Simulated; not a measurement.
ZnIn₂Te₄

Input

```
crystal:
  lattice:
    - [-3.2140224968, 3.2140224968, 6.3500987639]
    - [3.2140224968, -3.2140224968, 6.3500987639]
    - [3.2140224968, 3.2140224968, -6.3500987639]
  atoms:
    - { symbol: Zn, position: [0.0, 0.0, 0.0] }
    - { symbol: In, position: [0.25, 0.75, 0.5] }
    - { symbol: In, position: [0.75, 0.25, 0.5] }
    - { symbol: Te, position: [0.3684860171, 0.8503578814, 0.0] }
    - { symbol: Te, position: [0.8503578814, 0.3684860171, 0.0] }
    - { symbol: Te, position: [0.1496421186, 0.1496421186, 0.5181281357] }
    - { symbol: Te, position: [0.6315139829, 0.6315139829, 0.4818718643] }
basis:
  ecutwfc: 420
kpoints:
  mp_grid: { grid: [8, 8, 8] }
hamiltonian:
  xc: pbe
scf:
  occupations: { method: gaussian, width: 0.02 }
output:
  forces: true
  stress: true
  eigenvalues: true
  write_density: true
  write_potential: true
  elf: true
  volumetric_format: npy
relax:
  adjacent_minimum: "off"
  f_tol: 0.01
  max_steps: 30
  cell: { stress_tol: 0.1, fix: [volume] }
```

Command:

```sh
dft run input.yaml --threads 1 --pin off --max-ram 2560MiB --backend cpu --events-out ev --progress --plain --runs-dir out
```

Below, planes, directions and counts refer to the conventional cell (a = 6.43 Å, b = 6.43 Å, c = 12.70 Å, α = 90.00°, β = 90.00°, γ = 90.00°).

The fields are those of the relaxed geometry.

Space group I-42m; a cell that goes back to a database of computed crystals (as listed there, or changed since), not necessarily the ambient phase; a generated structure, not necessarily the stable one; changed on purpose from its base cell (volume × 1.06, shape and atoms relaxed).

Level of theory: DFT PBE, scalar-relativistic, plane waves, PAW.

The density is the valence pseudo-density of a PAW calculation; it isn't the true density close to the nuclei.

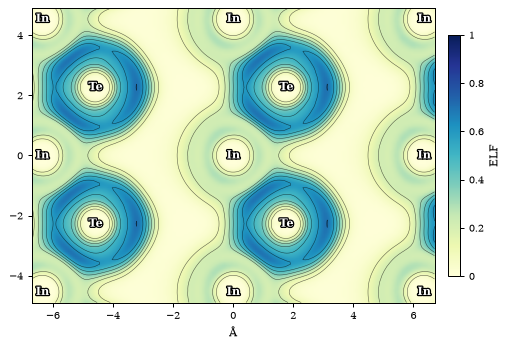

Figure 1. Electron localisation function on the (110) plane of the conventional cell.

What do the fields say about this system?

- The section cuts through In and Te sites.
- In–Te (2.88 Å): the ELF peaks at about 0.70 in the valence shell of Te, 1.3 Å from its nucleus, and is about 0.60 at the midpoint.

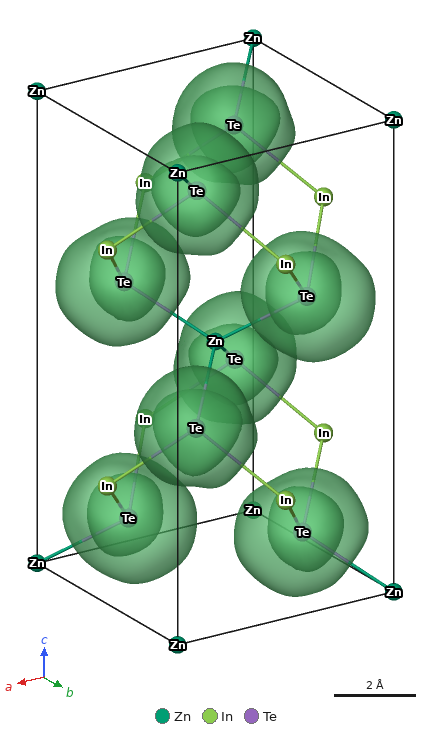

Figure 2. Isosurface of the ELF at 0.55 (green), seen at an oblique angle. Core shells and regions of very low density are left out. Sticks mark near contacts.

What do the ELF domains correspond to?

The surface consists of eight regions on Te in which the atom's valence shell and bonds are merged, counted in one cell of 14 atoms. Regions shared between cells count once. Along the contacts the grid gives the following. Zn–Te (2.72 Å): the ELF peaks at about 0.70 in the valence shell of Te, 1.3 Å from its nucleus, and is about 0.65 at the midpoint.

Metal or insulator at this level of theory?

It is gapped, with a Kohn–Sham gap of 0.54 eV at the computed k-points, an upper bound to the gap of this method.

Run time: the PBE fixed-volume relaxation behind this (7 atoms in its input) needed 3.4 min (wall time) on one thread of Intel Xeon 6975P-C (Granite Rapids), with a peak memory of 1 GiB. The host was shared, and the program was a development build.
